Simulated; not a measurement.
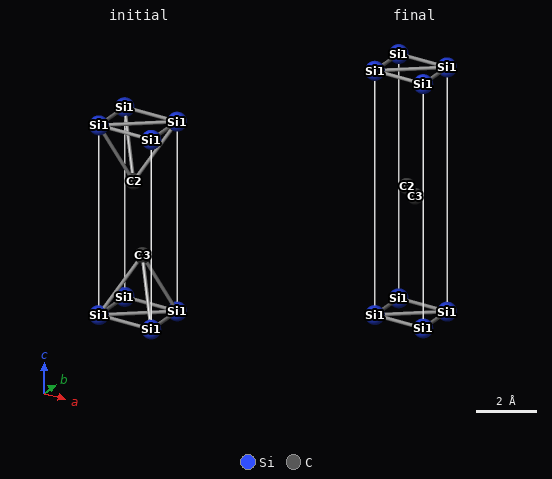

The structure of a crystal of SiC2 (a generated structure, set up in P-3m1) (coarse preliminary run) before (left) and after (right) a relaxation, at one scale.

Style: ball-and-stick. Shown: the cell of the calculation, slightly off an axis.

The calculation used DFT PBE, scalar-relativistic, plane waves, PAW. Settings: plane-wave cutoff 420 eV; k-point mesh 6 × 6 × 4; occupations gaussian; smearing width 0.1 eV; no spin polarisation; cell and atoms relaxed; force threshold 0.04 eV/Å; at most 70 steps.

**What changed between the two?**

Over 33 accepted moves (36 points after the start) the energy falls by 10.011 eV per cell of the calculation. The largest force component goes from 0.18 to 0.00086 eV/Å. The pressure goes from −20.29 to 0.07 GPa. At 3 points the geometry stayed and the basis and grid were re-selected for the new cell (energy shift of 16.4 meV per cell of the calculation at most each time). The largest moves relative to the cell, 1.41 Å, are those of C2 and C3. C3 goes along +c. Si stays in place. The drawn cell changes as follows: a = b 2.680 → 2.474 Å (−7.7 %), c 6.564 → 8.454 Å (+28.8 %); the volume changes by +9.7 %. Some distances before and after: Si1–C2 2.680 → 4.462 Å, C2–C3 2.680 → 1.428 Å, Si1–Si1 2.680 → 2.474 Å. New near contacts form: C2–C3 (2.68 → 1.43 Å). The space group (tolerance 0.01 Å) goes from P-3m1 (No. 164) to P6/mmm (No. 191).

Timing: the PBE cell relaxation behind this (3 atoms in its input) took 17 s (wall time) on one thread of Intel Xeon 6975P-C (Granite Rapids), with a peak memory of 0.32 GiB. Launch command: `dft run input.yaml --threads 1 --pin off --max-ram 2560MiB --backend cpu --events-out ev --progress --plain --runs-dir out`. The host was shared with other jobs. The program was a development build.
